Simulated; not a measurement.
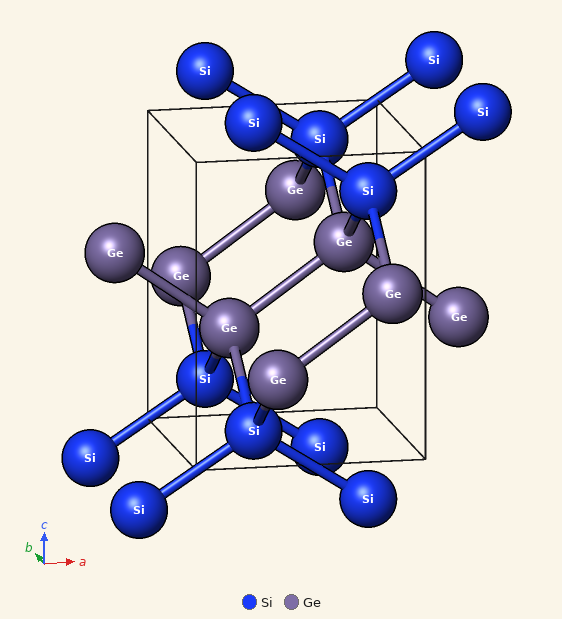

Ball-and-stick representation of a periodic structure, projected slightly off an axis. The wireframe shows the conventional unit cell. Atoms just outside the outline that bond to atoms inside are added.

SiGe, space group Pmma (No. 51), a = 4.10 Å, b = 4.11 Å, c = 5.54 Å, α = 90.00°, β = 90.00°, γ = 90.00°.

All computed values are from the program, DFT, r2SCAN, plane waves, PAW. Settings: E_cut = 500 eV, a 6×6×6 grid in reciprocal space, Fermi-Dirac smearing of 0.02 eV, no spin polarisation.

Is it conducting or gapped at this level?

Answer. A semiconductor at this level, with a gap of 0.28 eV, indirect; the smallest direct gap is 0.56 eV.

State the hydrostatic pressure.

Answer. The computed pressure is -6.2 GPa (stretched: it would shrink). The stress isn't hydrostatic: its largest component is 7.5 GPa in size.

Provenance: a structure type filled with these elements by a generator (whether the compound takes this form wasn't checked). The cell was then strained or its atoms displaced on purpose. The program was used for an electronic-structure calculation on it.

At this level of theory the cell isn't at rest (stretched, at -6 GPa), so its distances can differ from those at equilibrium, the more so the softer the solid.

The r2SCAN single point behind this (4 atoms in its input) took 4.1 s of wall time on 4 threads (processor not recorded). Launch command: `dft run input.yaml --threads 4 --pin off --max-ram 3686MiB --backend cpu --events-out ev --progress --plain --runs-dir out`. The program was a development build.
